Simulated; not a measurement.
ThGe₂ (space group P6/mmm, No. 191). Coordinates: the end point of a relaxation at fixed volume with the program, DFT PBEsol, scalar-relativistic, plane waves, PAW; the starting structure was generated, so it need not be a known form of this composition.

Space group P6/mmm (No. 191). a = 4.376 Å, b = 4.376 Å, c = 3.999 Å, α = 90.00°, β = 90.00°, γ = 120.00°
```csv
atom,site,symmetry,x,y,z
Th,1a,6/mmm,0.0000,0.0000,0.0000
Ge,2d,-6m2,0.3333,0.6667,0.5000
```

Bonds are taken as Ge–Ge below 2.8 Å; Th is left out of the net, as the electropositive filling of the structure; no other contact counts. The graph is simplified in the usual way: terminal and isolated atoms are pruned, two-connected atoms become edges.

What net does this leave?

The result is a uninodal 3-connected, two-periodic (layers) net: Ge is a 3-connected node. It is the hcb net, known from graphene. The layers lie parallel to (001).

| node | links | point symbol | coordination sequence |
| --- | --- | --- | --- |
| Ge | 3 | 6^3 | 3 6 9 12 15 18 |

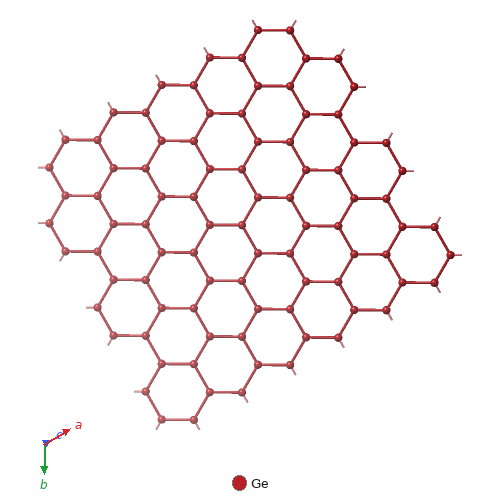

Nodes are coloured by element. One layer is drawn. Short stubs are edges that leave the cut-out.

Timing: a run of the PBEsol fixed-volume relaxation behind this (3 atoms in its input) took 9.6 s on 4 threads of Arm Neoverse N1, with a peak memory of 0.44 GiB. Command: `dft run input.yaml --threads 4 --pin off --max-ram 4096MiB --backend cpu --events-out ev --progress --plain --runs-dir out`. The host was shared, so the time is rough. The program was a development build.
